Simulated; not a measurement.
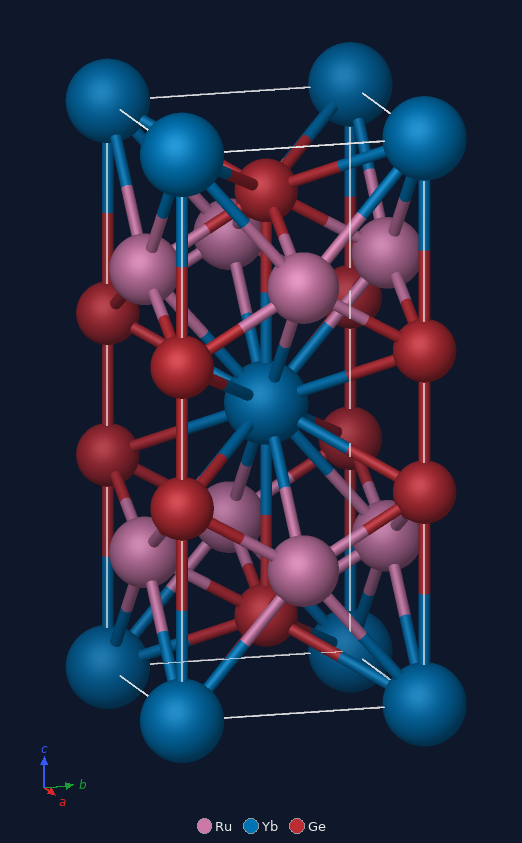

Crystal structure, ball-and-stick style, seen slightly off an axis. The conventional unit cell is drawn as a box. Cell: a = 4.25 Å, b = 4.25 Å, c = 9.73 Å, α = 90.00°, β = 90.00°, γ = 90.00°.

The geometry is that of a generated cell, made by putting these elements into a known structure type (the compound may or may not exist in this form), without relaxation. It was the input of a calculation with the program.

> What structure is drawn here?

The stoichiometry is YbGe$_{2}$Ru$_{2}$. Space group: I4/mmm (No. 139). Lattice: body-centred tetragonal. This arrangement goes by the name ThCr₂Si₂ type. Content of the cell: 2 Yb, 4 Ge, 4 Ru (Z = 2). About every Yb there are ten Ge and eight Ru (about 3.2 to 3.6 Å to Ge, 3.2 Å to Ru). The neighbours of Ge are five Yb, four Ru and one Ge (about 3.2 to 3.6 Å to Yb, 2.4 Å to Ru, 2.4 Å to Ge). Not all metal-metal contacts are counted. The bonds build a three-dimensional framework.

Setup: DFT, PAW plane waves, r2SCAN, spin-orbit; a 500 eV plane-wave basis, k-points about 0.32 Å⁻¹ apart, Fermi-Dirac smearing of 0.08 eV, no moments seeded, so the run stays non-magnetic, spinor wavefunctions.

> Does it come out as a metal, or with a gap?

A metal: bands cross the Fermi level.

> Give the Bader charge of each element.

Yb +1.55 e; Ge -0.18 e; Ru -0.60 e.

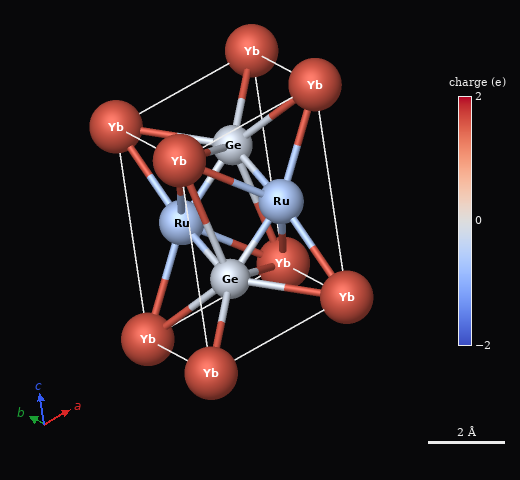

The atoms coloured by those charges. The run's cell of 5 atoms is drawn, so axes and origin can differ from the first picture.

> Is this an equilibrium geometry for the method given?

No. The largest force is 1.14 eV/Å, on Ge. The pressure is -1.1 GPa. The stress isn't hydrostatic: its largest component is 2.8 GPa in size.

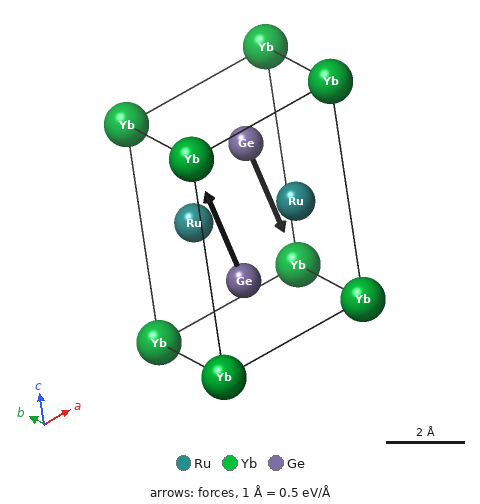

The forces as arrows. The run's cell of 5 atoms is drawn, so axes and origin can differ from the first picture.

The run behind this (5 atoms in its input) took 3.7 min of wall time on 2 threads (processor not recorded). The program was a development build.
